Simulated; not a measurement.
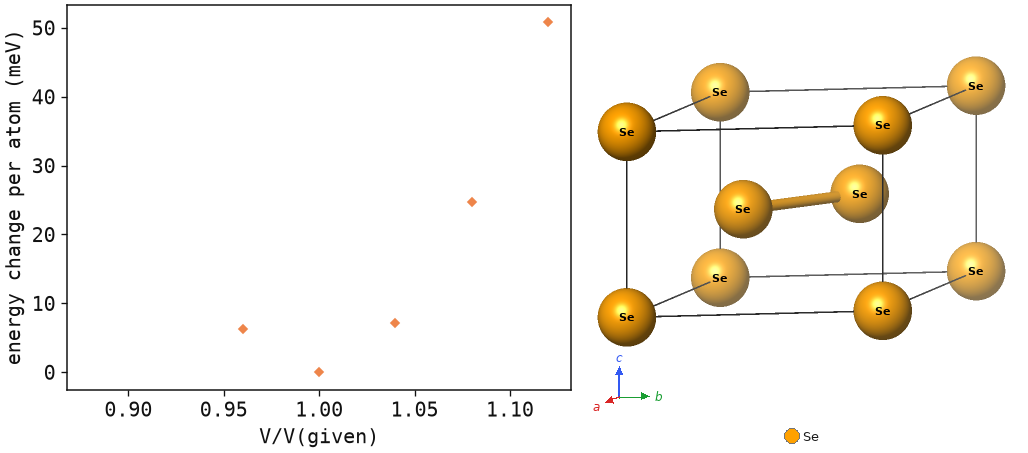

The picture above shows the energy change per atom against V/V(given) for Se, space group P6/mmm (No. 191). The conventional cell is drawn beside the plot.

Structure:
```
CELL_PARAMETERS angstrom
4.70658 0.00000 0.00000
-2.35329 4.07602 0.00000
0.00000 0.00000 3.41846
ATOMIC_POSITIONS crystal
Se 0.00000 0.00000 0.00000
Se 0.33333 0.66667 0.50000
Se 0.66667 0.33333 0.50000
```

Calculation: plane-wave DFT, scalar-relativistic PAW made under PBE with cores redone for the functional, no dispersion; the given relaxed cell is scaled uniformly, energy at zero smearing counts from the unscaled cell, pressure at the given Fermi-Dirac smearing is positive in compression. Level: revPBE, no spin polarisation.

wave cutoff 420 eV; smearing width 0.1 eV; k mesh 9×9×10.

V(given) is 21.86 Å³/atom.

The points at V/V(given) 0.88 and 0.92 are left out of the plot. What values does the calculation give there?

```
V/V(given)  energy change per atom (meV)
      0.88                         73.72
      0.92                         29.47
```

Cost: 7 timed runs behind this (revPBE equation of state; inputs of 3 atoms) took 3 to 5.8 s of wall time each (median 3.4 s), on 2 threads of Arm Neoverse V1. Launch command: `dft run input.yaml --threads 2 --pin off --max-ram 5120MiB --backend cpu --events-out ev --progress --plain --runs-dir out`. The hosts were shared, and the program was a development build.
